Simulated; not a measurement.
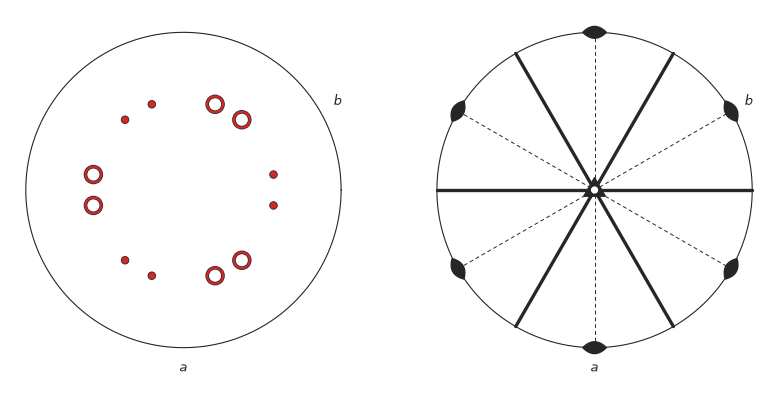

Stereographic projection: filled dots lie in the upper hemisphere, open rings in the lower; heavy lines are mirror planes (a heavy rim: a mirror in the plane of the page); lens, triangle, square and hexagon are 2-, 3-, 4- and 6-fold axes, a lens in an open square is −4, a triangle in an open hexagon −6; thin dashed diameters join the ends of axes that lie in the page; a small open circle marks inversion. The c axis points at the viewer. Left: one general form; right: the symmetry elements. Computed from the symmetry operations of a computed or model structure of composition NaLuS2.

Question: Which point group is this?

Answer: -3m (D3d), order 12, trigonal system: one threefold axis, three twofold axes, three mirror planes, an inversion centre.

Question: Which physical properties does it allow?

Answer: It is centrosymmetric, so neither piezoelectric nor pyroelectric; it is not chiral.

Time and hardware: the PBEsol fixed-volume relaxation behind this (4 atoms in its input) took 30 s (wall time) on 4 threads (processor not recorded). The program was a development build.
